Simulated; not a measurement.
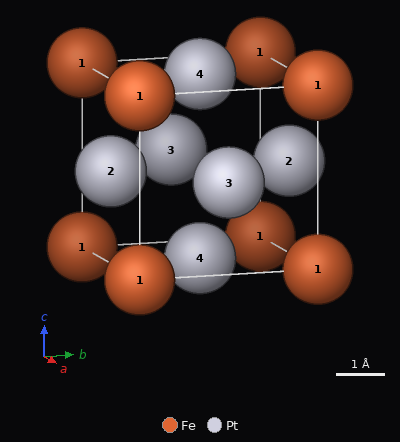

Fig. 1: The structure (spheres-only view of the cell of the calculation, seen slightly off an axis; atoms are numbered from 1 in the order of the input).

Phonon calculation, with input and output: FePt3

The run: phonon calculation of FePt3 (Pm-3m, 4 atoms in the cell). Method and program: DFT PBE, scalar-relativistic, plane waves, PAW, spin-polarised.

The structure was made by a generator, so it may or may not be a known phase. Figures and captions count atoms from 1; the log counts them from 0 in places.

Input
```yaml
crystal:
  lattice:
    - [3.9117080459, 0.0, 0.0]
    - [0.0, 3.9117080459, 0.0]
    - [0.0, 0.0, 3.9117080459]
  atoms:
    - { symbol: Fe, position: [0.0, 0.0, 0.0], spin: 3.63 }
    - { symbol: Pt, position: [0.5, 0.0, 0.5], spin: 0.4 }
    - { symbol: Pt, position: [0.0, 0.5, 0.5], spin: 0.4 }
    - { symbol: Pt, position: [0.5, 0.5, 0.0], spin: 0.4 }
basis:
  ecutwfc: 420
kpoints:
  mp_grid: { grid: [12, 12, 12] }
hamiltonian:
  xc: pbe
scf:
  occupations: { method: gaussian, width: 0.2 }
output:
  eigenvalues: true
  populations: true
magnetization:
  spin_polarized: true
phonons:
  method: dfpt
  eigenvectors: true
  qmesh: [2, 2, 2]
  temperatures: { t_max: 1000, t_step: 100 }
  qpath:
    path:
      - [[0.0, 0.0, 0.0], [0.0, 0.5, 0.0], [0.5, 0.5, 0.0], [0.0, 0.0, 0.0], [0.5, 0.5, 0.5], [0.0, 0.5, 0.0]]
      - [[0.5, 0.5, 0.5], [0.5, 0.5, 0.0]]
    npoints: 8
```

Machine: 4 threads of AMD EPYC (Zen 5), 192 GiB of memory available, shared host.

Run as:
```bash
dft run input.yaml --threads 4 --pin off --max-ram 8192MiB --backend cpu --events-out ev --progress --plain --runs-dir out
```

The program's output
```
Engine: dft, x86_64-unknown-linux-gnu
Pseudopotentials: kind: paw
Pseudopotential: Fe, paw, valence charge 16, recommended cutoff 420 eV (normal), Fe.paw
Pseudopotential: Pt, paw, valence charge 18, recommended cutoff 420 eV (normal), Pt.paw
Functional definition: PBE
  parameter kappa = 0.804
  parameter beta = 0.06672455060314922
  exchange = pbe_x(kappa = kappa, mu = beta*pi^2/3)
  correlation = pbe_c(beta = beta)
Crystal: 4 atoms, lattice volume = 59.855 Å³
Basis set: ecut = 420 eV, 1189 PW (Γ), exchange–correlation on 54×54×54 points (8 copies of the dense FFT grid, shifted against one another)
Bands: 45, of which v1, the nominal top of the filled ones, is band 35 counted from 1 (34 counted from 0)
Symmetry: 48 space group operations
Space group: Pm-3m (ITA 221), of the structure as read, at distance tolerance 3.9e-5 Å
Magnetic group: BNS 221.92 (UNI 1594), of the structure as read, at distance tolerance 3.9e-5 Å
k-points: 84 of 1728
Non-local potential: Fe, projectors of the file, l = 0: 3, l = 1: 2, l = 2: 3, l = 3: 1
Non-local potential: Pt, projectors of the file, l = 0: 3, l = 1: 2, l = 2: 2, l = 3: 1
PAW form: soft (Blöchl's): semilocal exchange-correlation on the pseudo side does not see the compensation charge
PAW one-centre angular grid: Fe, 590 points (default); XC on 64 Gauss nodes
PAW one-centre angular grid: Pt, 590 points (default); XC on 64 Gauss nodes
Initial density: superposition of atomic densities (chi_scale 0.1, normalization cell)
Starting moments: Σ|m| = 4.83 μB on 4 of 4 sites
Initial wavefunctions: pseudopotential atomic-orbital guess
Functional: x = pbe(κ = 0.804, μ = 0.2195149727645171), c = pbe(β = 0.06672455060314922)
SCF 1 converged in 11 iterations: F = -42050.353022 eV  dr2 = 1.52e-8
  greatest PAW one-centre occupation: 1.003 electrons in one spin orbital (limit 2), on the Fe atom at site 0 (counted from 0), in its partial waves of l = 1
a single point of the input's cell can leave the moments in the input for a lower state (scf.lower_state_search): this run first made a single point of its cell. This run's own SCFs start from the density of the state that the single point found, with the moments in the input. The single point stayed on the moments in the input.
Initial density: read from a saved state, or passed on in memory by an earlier SCF of this step, an earlier step, the calling program or the single point that the run made first
Stability of the state it starts from, as read at its close in the collinear treatment: not read negative (Ritz values of 1 − χ₀K, real part plus size of imaginary part, from 0.65 to 0.99, by its mixing steps under the symmetry group of the SCF that read it); its run was given moments
Starting moments: Σ|m| = 4.83 μB on 4 of 4 sites; this step starts from the density that it was given
iter 1 solved again at ethr=1.32e-8 eV; its pass at ethr=3.10e-3 eV (dr2=9.27e-6 eV) is discarded
SCF iter   1: F=—  HF=-42050.353021 eV  |F-HF|=—  |Δ(HF+E_count)|=         —  Δρ=2.46e-6 (↑1.18e-6 ↓2.46e-6)  dr2=3.74e-9  dr2_m=6.63e-10  M=4.342 μB ∫|m|=4.520 μB  β_m=0.65  ethr=1.32e-8  ⟨swp⟩=3.7  Hψ=47403  notcnv=0
preconditioner: auto → none  [metal: Δε(μ)=0.004 eV  Ē_g=9.131 eV  σ=0.200 eV  W_gap=0.01  n_scr=6 (ndim 8)  ℏωp=29.6 eV  f_vac=0.000  D(μ)=4.21/eV (n_scr^D=32)]
SCF iter   2: F=—  HF=-42050.353022 eV  |F-HF|=—  |Δ(HF+E_count)|=   4.66e-7  Δρ=1.61e-6 (↑1.07e-6 ↓1.61e-6)  dr2=2.12e-9  dr2_m=2.52e-10  M=4.342 μB ∫|m|=4.520 μB  β_m=0.46  ethr=5.34e-12  ⟨swp⟩=2.7  Hψ=14139  notcnv=0
SCF iter   3: F=—  HF=-42050.353022 eV  |F-HF|=—  |Δ(HF+E_count)|=  1.38e-10  Δρ=1.05e-6 (↑4.55e-7 ↓1.05e-6)  dr2=2.38e-10  dr2_m=1.80e-10  M=4.342 μB ∫|m|=4.520 μB  β_m=0.53  ethr=3.02e-12  ⟨swp⟩=2.0  Hψ=12981  notcnv=0
SCF iter   4: F=—  HF=-42050.353022 eV  |F-HF|=—  |Δ(HF+E_count)|=  3.57e-10  Δρ=6.48e-7 (↑1.80e-7 ↓6.48e-7)  dr2=1.19e-10  dr2_m=5.54e-11  M=4.342 μB ∫|m|=4.520 μB  β_m=0.56  ethr=1.00e-12  ⟨swp⟩=2.1  Hψ=10248  notcnv=0
SCF iter   5: F=—  HF=-42050.353022 eV  |F-HF|=—  |Δ(HF+E_count)|=  1.75e-10  Δρ=2.27e-7 (↑1.24e-7 ↓2.27e-7)  dr2=8.14e-12  dr2_m=1.38e-11  M=4.342 μB ∫|m|=4.520 μB  β_m=0.68  ethr=1.00e-12  ⟨swp⟩=2.3  Hψ=10622  notcnv=0
SCF iter   6: F=—  HF=-42050.353022 eV  |F-HF|=—  |Δ(HF+E_count)|=  4.37e-11  Δρ=6.31e-8 (↑5.79e-8 ↓6.31e-8)  dr2=1.52e-12  dr2_m=1.74e-12  M=4.342 μB ∫|m|=4.520 μB  β_m=0.71  ethr=1.00e-12  ⟨swp⟩=1.0  Hψ=7560  notcnv=0
SCF iter   7: F=—  HF=-42050.353022 eV  |F-HF|=—  |Δ(HF+E_count)|=  7.28e-12  Δρ=3.30e-8 (↑3.30e-8 ↓2.57e-8)  dr2=1.82e-13  dr2_m=4.16e-13  M=4.342 μB ∫|m|=4.520 μB  β_m=0.85  ethr=1.00e-12  ⟨swp⟩=1.0  Hψ=7560  notcnv=0
SCF iter   8: F=—  HF=-42050.353022 eV  |F-HF|=—  |Δ(HF+E_count)|=  7.28e-12  Δρ=1.50e-8 (↑7.20e-9 ↓1.50e-8)  dr2=1.93e-13  dr2_m=1.41e-14  M=4.342 μB ∫|m|=4.520 μB  β_m=0.88  ethr=1.00e-12  ⟨swp⟩=1.0  Hψ=7560  notcnv=0
SCF iter   9: F=—  HF=-42050.353022 eV  |F-HF|=—  |Δ(HF+E_count)|=    0.00e0  Δρ=5.36e-9 (↑2.03e-9 ↓5.36e-9)  dr2=3.19e-14  dr2_m=1.97e-15  M=4.342 μB ∫|m|=4.520 μB  β_m=0.94  ethr=1.00e-12  ⟨swp⟩=2.7  Hψ=22323  notcnv=0
SCF iter  10: F=-42050.353022 eV  HF=-42050.353022 eV  |F-HF|=0.00e0  |Δ(HF+E_count)|=    0.00e0  Δρ=1.12e-8 (↑2.18e-9 ↓1.12e-8)  dr2=1.29e-13  dr2_m=1.35e-14  M=4.342 μB ∫|m|=4.520 μB  ethr=1.00e-12  ⟨swp⟩=2.2  Hψ=21202  notcnv=0
SCF 2 converged in 10 iterations: F = -42050.353022 eV  dr2 = 1.29e-13
iter 1 solved again at ethr=1.58e-8 eV; its pass at ethr=3.10e-3 eV (dr2=1.11e-5 eV) is discarded
SCF iter   1: F=—  HF=-42050.353023 eV  |F-HF|=—  |Δ(HF+E_count)|=         —  Δρ=5.41e-7 (↑3.17e-7 ↓5.41e-7)  dr2=3.20e-10  dr2_m=8.61e-12  M=4.342 μB ∫|m|=4.520 μB  β_m=0.30  ethr=1.58e-8  ⟨swp⟩=3.6  Hψ=47114  notcnv=0
eigensolver tolerance schedule: the retry pair's looser diagonalisation over-reported the residual by 34616.65 of it (diagonalisation noise at 0.21 of the residual, at the tolerance the schedule requests for it); recorded, not acted on — ethr = c·dr2/N_el stays at c = 1.0e-1
preconditioner: auto → Kerker (q_TF=auto, 2.800 Å⁻¹)  [metal: Δε(μ)=0.004 eV  Ē_g=9.131 eV  σ=0.200 eV  W_gap=0.01  n_scr=26 (ndim 8)  ℏωp=29.6 eV  f_vac=0.000  D(μ)=4.21/eV (n_scr^D=32)]
spin=Collinear: Kerker preconditioning applied to the charge; magnetization (m = ρ↑ − ρ↓) channel mixes plain (no charge-response kernel on spin).
SCF iter   2: F=—  HF=-42050.353022 eV  |F-HF|=—  |Δ(HF+E_count)|=   1.61e-6  Δρ=1.28e-6 (↑3.38e-7 ↓1.28e-6)  dr2=1.64e-9  dr2_m=1.33e-10  M=4.342 μB ∫|m|=4.520 μB  β_m=0.30  ethr=1.00e-12  ⟨swp⟩=2.8  Hψ=16498  notcnv=0
SCF iter   3: F=—  HF=-42050.353022 eV  |F-HF|=—  |Δ(HF+E_count)|=  8.73e-11  Δρ=2.76e-7 (↑1.27e-7 ↓2.76e-7)  dr2=8.27e-11  dr2_m=3.46e-12  M=4.342 μB ∫|m|=4.520 μB  β_m=0.30  ethr=1.00e-12  ⟨swp⟩=1.0  Hψ=7561  notcnv=0
SCF iter   4: F=—  HF=-42050.353022 eV  |F-HF|=—  |Δ(HF+E_count)|=  7.28e-12  Δρ=1.18e-7 (↑8.12e-8 ↓1.18e-7)  dr2=1.75e-11  dr2_m=2.55e-13  M=4.342 μB ∫|m|=4.520 μB  β_m=0.39  ethr=1.00e-12  ⟨swp⟩=1.0  Hψ=7560  notcnv=0
SCF iter   5: F=-42050.353022 eV  HF=-42050.353022 eV  |F-HF|=7.28e-12  |Δ(HF+E_count)|=  7.28e-12  Δρ=5.87e-8 (↑3.74e-8 ↓5.87e-8)  dr2=3.96e-12  dr2_m=8.37e-14  M=4.342 μB ∫|m|=4.520 μB  ethr=1.00e-12  ⟨swp⟩=2.5  Hψ=14584  notcnv=0
SCF 3 converged in 5 iterations: F = -42050.353022 eV  dr2 = 3.96e-12
phonons: the bands overlap, so this run is a metal and interpolates without the dipole-dipole term. If the crystal is really an insulator or semiconductor, its LO-TO splitting is missing
NSCF: frozen V_eff on 84 k-points
WARN: eigensolver did not converge (σ=↑ k=72): 1 band(s) unlocked after 20 sweeps at ethr=1.73e-12 eV (storage-precision floor; scheduled 1.00e-12 eV) (lowest unlocked band 44, counted from 0; max residual 1.66e-5 eV among the unlocked bands, 1.66e-5 eV over every band; other slots of this pass that fall short are told together in one closing line; warning suppressed until the next SCF loop or pass starts)
WARN: eigensolver did not converge in 27 slots of this pass, the one above among them; of largest residual over every band (σ=↓ k=82): 1 band(s) unlocked (lowest unlocked band 44, counted from 0; max residual 1.47e-1 eV among the unlocked bands, 1.47e-1 eV over every band); of lowest unlocked band (σ=↑ k=72): band 44
NSCF: frozen V_eff on 343 k-points
DFPT response loops at q = (0, 0, 0) (fractional): preconditioner auto → Kerker (q_TF=auto, 2.800 Å⁻¹) (partly filled bands, converged f_vac=0.000); β = 1.00, the filter's whole step (`scf.mixing.beta` (0.30) is not read by the response loops under this deck's `scf.mixing.preconditioner`; to damp them name `kerker` or `kerker_dos`, under which they read `scf.mixing.beta`, and type it under 1.00, their step now; both keys bind the ground state too); Broyden in place of MSR1
NSCF: frozen V_eff on 686 k-points
DFPT response loops at q = (0, 0, -0.5) (fractional): mixed as the last ones told, above
NSCF: frozen V_eff on 686 k-points
DFPT response loops at q = (0, -0.5, -0.5) (fractional): mixed as the last ones told, above
NSCF: frozen V_eff on 686 k-points
DFPT response loops at q = (-0.5, -0.5, -0.5) (fractional): mixed as the last ones told, above
SCF converged after 10 iterations
Magnetization: 4.3422 μB (37.1711 up, 32.8289 down)
Absolute magnetization: 4.5201 μB (∫|ρ↑−ρ↓|, with the PAW one-centre terms)
Spin contamination: 0.1184 ħ² per cell (⟨S²⟩ above its minimum at these occupations)
Per-site moments (μB) at R_I (Å): [(3.3037007834735874, 1.140973055177121), (0.36518875577319276, 1.140973055177121), (0.3651887557731924, 1.140973055177121), (0.3651887557731924, 1.140973055177121)]
Free energy (F): -42050.353022 eV
Harris-Foulkes:  -42050.353022 eV  (|F-HF|=0.00e0)
Internal energy: -42050.268795 eV  (E = F + TS)
E sigma→0 (E₀):  -42050.310908 eV
Entropy (-TS):   -0.084227 eV (-21.057 meV/atom)
Fermi energy:    21.265999 eV
--- Per-component energies (eV) ---
  E_band       = -685.790908
  E_kinetic    = 2255.238069
  E_local      = -6754.139050  (includes V_loc(G=0)·N_el)
  E_nonlocal   = 822.656504
  E_hartree    = 2608.054319
  E_xc         = -901.756373
  E_vxc        = -1058.307915  (∫ρ·V_xc dr)
  E_paw        = -29730.320859  (= ΣΔE_a)
  E_vpaw       = -1167.348710  (= ΣTr[D̂ρ^β])
  E_aug_tail   = 0.001561  (compensation charges beyond the density's cutoff)
  E_ewald      = -10350.002966
  E_smearing   = -0.084227  (= −TS)
  E_closure    = 0.000000  (closes the sum)
  Σ components = -42050.353022   (vs F -42050.353022, Δ=0.00e0)
--- Band table (eV; the first three rows and the last of 168) ---
  k-point 0 ↑: bands = ["-77.3700", "-77.3355", "-77.3355", "-68.3875", "-34.4166", "-34.4166", "-34.4166", "-31.7692", "-31.7692", "-31.7692", "-31.5554", "-31.5554", "-31.5554", "-31.4452", "-31.4452", "-31.4452", "11.4153", "14.1920", "14.7536", "14.7536", "14.9854", "14.9854", "14.9854", "17.4904", "17.4904", "17.4904", "18.8099", "18.8099", "20.1875", "20.1875", "20.1875", "20.3952", "20.3952", "21.1687", "21.6367", "21.6367", "21.6367", "22.8222", "22.8222", "22.8222", "29.2789", "29.2789", "30.4700", "31.9100", "31.9100"]
  k-point 1 ↑: bands = ["-77.3695", "-77.3361", "-77.3355", "-68.3875", "-34.4165", "-34.4165", "-34.4165", "-31.7662", "-31.7662", "-31.7642", "-31.5563", "-31.5563", "-31.5556", "-31.4511", "-31.4475", "-31.4475", "11.5048", "14.2499", "14.7813", "14.8208", "15.0181", "15.0365", "15.0365", "17.4442", "17.5264", "17.5264", "18.7678", "18.8215", "19.9967", "19.9967", "20.1825", "20.3025", "20.3776", "21.0903", "21.2492", "21.2492", "21.6369", "22.3767", "23.3602", "23.3602", "29.2402", "29.4046", "30.6717", "31.9668", "31.9668"]
  k-point 2 ↑: bands = ["-77.3680", "-77.3376", "-77.3355", "-68.3875", "-34.4163", "-34.4163", "-34.4162", "-31.7577", "-31.7577", "-31.7491", "-31.5588", "-31.5588", "-31.5562", "-31.4685", "-31.4541", "-31.4541", "11.7688", "14.4142", "14.8569", "15.0154", "15.1143", "15.1893", "15.1893", "17.3112", "17.6341", "17.6341", "18.6468", "18.8545", "19.4764", "19.4764", "20.0342", "20.1693", "20.3192", "20.7100", "20.7100", "20.8706", "21.3597", "21.6375", "24.3190", "24.3190", "29.1318", "29.1584", "31.7826", "31.9105", "31.9105"]
  k-point 83 ↓: bands = ["-77.1276", "-77.1276", "-77.1276", "-64.6256", "-31.6313", "-31.4695", "-31.4695", "-31.4695", "-31.2145", "-31.2145", "-31.1723", "-31.1723", "-31.1723", "-30.7178", "-30.7178", "-30.7178", "14.6161", "14.6393", "14.6393", "14.6393", "17.5235", "17.5235", "17.5235", "18.3774", "18.3774", "18.3774", "19.0922", "19.0922", "20.6330", "20.6330", "20.6330", "20.8435", "21.4876", "21.4876", "21.4876", "22.0646", "22.0646", "22.0646", "22.2939", "22.2939", "26.7086", "26.7086", "26.7086", "28.5022", "36.0023"]
--- Phonons (Γ-DFPT): 3 representative perturbations + reference (Σ response iterations 9) ---
  ASR residual: 6.979e-5 → 0.000e0 eV/Å²; symmetrization residual: 1.218e-5 eV/Å²
  ASR residual per site (eV/Å²): 1.87e-5 6.98e-5 6.98e-5 6.98e-5
  Γ frequencies (cm⁻¹): 0.00 0.00 0.00 103.29 103.29 103.29 146.91 146.91 146.91 181.40 181.40 181.40
--- Phonons (arbitrary-q DFPT): 4 irreducible q on the 2×2×2 mesh ---
  q = [0.0000, 0.0000, 0.0000] (star 1, of the zone-centre solve; hermiticity 1.70e-6, symmetrization 1.09e-12): -0.00 -0.00 0.00 103.29 103.29 103.29 146.91 146.91 146.91 181.40 181.40 181.40
  q = [0.0000, 0.0000, -0.5000] (star 3, 7 solved perturbations in 2107 linear systems a pass and spin channel, the states on 343 of 1728 k-point pairs; hermiticity 1.70e-6, symmetrization 6.27e-13): 76.03 76.03 93.87 93.87 102.52 123.60 146.92 162.94 162.94 165.72 165.72 201.54
  q = [0.0000, -0.5000, -0.5000] (star 3, 7 solved perturbations in 2107 linear systems a pass and spin channel, the states on 343 of 1728 k-point pairs; hermiticity 5.57e-6, symmetrization 3.02e-13): 57.86 101.18 101.18 102.80 102.80 106.85 139.95 155.05 176.05 180.97 182.48 182.48
  q = [-0.5000, -0.5000, -0.5000] (star 1, 3 solved perturbations in 735 linear systems a pass and spin channel, the states on 343 of 1728 k-point pairs; hermiticity 1.89e-6, symmetrization 1.17e-12): 54.76 54.76 54.76 106.51 106.51 120.31 120.31 120.31 178.06 178.06 178.06 207.89
  sum rule: each row above includes the acoustic sum rule's correction from the zone centre's row sums; it moved no ω² by more than (0.31 cm⁻¹)²
  mesh force constants: q→R imaginary residual 4.80e-18; ASR residual 6.979e-5 → 0.000e0 eV/Å²; symmetrization residual 1.421e-14 eV/Å²
  interpolated dispersion: 50 rows × 12 modes
  density of states and harmonic sums: on the 16×16×16 q-mesh, interpolated from the force constants of a 2×2×2 supercell (no non-analytic term)
  largest difference from the sums on the solved wave vectors: F 9.08e-2 eV, S 1.23e-4 and C_V 3.23e-5 eV/K
  zero-point energy: 0.095874 eV/cell   skipped modes (ω ≤ 0): 3   left out of the sums: 6.10e-5 of the cell's modes: C_V's classical limit lies that fraction below 3 k_B per atom; for a crystal, a wire or a layer, F and S can be off by more, and a phonons.interpolated_qmesh denser along its periods is the remedy for the sampling
--- Löwdin populations: 4 sites ---
  site symbol       q [e]    m [muB]
     0     Fe     15.4052     3.2582
     1     Pt     17.9695     0.3883
     2     Pt     17.9695     0.3883
     3     Pt     17.9695     0.3883
  spilling = 0.009803 (of n_electrons = 70.000000)
```

File phthermo.tsv
```
# format = dft-phthermo/1
# interpolated_qmesh = 16 16 16
# force_constants_supercell = 2 2 2
# non_analytic_term = not included (the non-analytic LO-TO correction is not applied to the interpolated dynamical matrix; polar crystals: no LO-TO splitting at GAMMA, and LO and other optical branches, acoustic branches and sound speeds, and with them the density of states and the thermodynamics, can be off between the wave vectors that the force constants were sampled on, most near GAMMA; a larger extent of the force constants narrows that region and is not shown to mend the acoustic slopes)
# zero_point_energy_ev = 9.5874296974e-2
# n_skipped_modes = 3
# share_of_modes_left_out = 6.1035156250e-5
# rigid_motions_known_by = geometry
# t_k	f_vib_ev	s_ev_per_k	c_v_ev_per_k
0.0000	9.5874296974e-2	0.0000000000e0	0.0000000000e0
100.0000	7.2693098657e-2	6.1203195646e-4	7.7302762774e-4
200.0000	-2.1487586408e-2	1.2222182508e-3	9.5657240079e-4
300.0000	-1.6477789613e-1	1.6195889652e-3	9.9838534166e-4
400.0000	-3.4187499251e-1	1.9092144518e-3	1.0137251490e-3
500.0000	-5.4455852055e-1	2.1362856127e-3	1.0209551880e-3
600.0000	-7.6779056769e-1	2.3228105099e-3	1.0249177439e-3
700.0000	-1.0081809777e0	2.4809967416e-3	1.0273191091e-3
800.0000	-1.2632960562e0	2.6182850767e-3	1.0288825743e-3
900.0000	-1.5313050260e0	2.7395357106e-3	1.0299567116e-3
1000.0000	-1.8107811557e0	2.8480944295e-3	1.0307261516e-3
```

File populations.tsv
```
# site	symbol	l	j	q_up	q_dn
# orbitals = lowdin
# n_electrons = 70.000000
# spilling = 0.009803
0	Fe	0_3S	-	0.995765	0.996374
0	Fe	0_4S	-	0.423870	0.433620
0	Fe	1_3P	-	2.999536	2.999363
0	Fe	2_3D	-	4.912535	1.644186
1	Pt	0_5S	-	0.992497	0.992260
1	Pt	0_6S	-	0.514047	0.513166
1	Pt	1_5P	-	2.998662	2.998499
1	Pt	2_5D	-	4.673691	4.286691
2	Pt	0_5S	-	0.992497	0.992260
2	Pt	0_6S	-	0.514047	0.513166
2	Pt	1_5P	-	2.998662	2.998499
2	Pt	2_5D	-	4.673691	4.286691
3	Pt	0_5S	-	0.992497	0.992260
3	Pt	0_6S	-	0.514047	0.513166
3	Pt	1_5P	-	2.998662	2.998499
3	Pt	2_5D	-	4.673691	4.286691
```

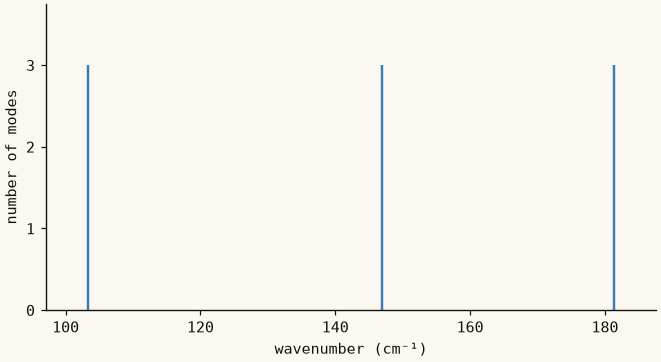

Fig. 2: Optical phonons at the zone centre (no LO–TO term); neighbouring modes closer than 3 cm⁻¹ are counted in one stick. 9 modes from 103 to 181 cm⁻¹, none imaginary.

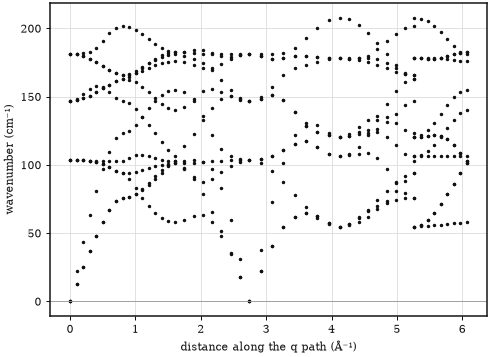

Fig. 3: Phonon frequencies along the path of the input (imaginary ones negative). The highest is 208 cm⁻¹; no branch is clearly imaginary on this path.

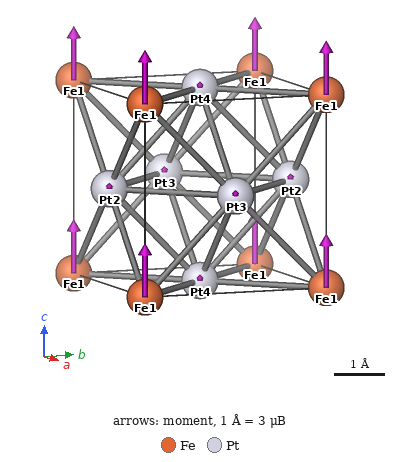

Fig. 4: Magnetic moments of the sites as pink arrows (ball-and-stick view of the cell of the calculation, seen slightly off an axis; atoms are numbered from 1 in the order of the input); small moments hardly show. The run is collinear, so the axis drawn is arbitrary. Site moments: Fe1 (3.30 μB); all 3 Pt atoms (0.37 μB). They are counted near the atoms and needn't add up to the moment of the cell.

Results in brief

- outcome: converged
- space group (tolerance 0.01 Å): Pm-3m (221)
- electrons treated: 70
- free energy: −42050.3530 eV
- Fermi energy: 21.266 eV
- gap on the k-point mesh: none (metallic)
- net moment of the cell: 4.34 μB
- integrated absolute moment: 4.52 μB
- wall time: 6.9 min (CPU time 26 min)
- peak memory: 4.3 GiB

Notes

Results for this metal are sensitive to the k-point mesh. Warnings of the run: the eigensolver left some states unconverged. Spin–orbit coupling is left out, which matters for Pt.
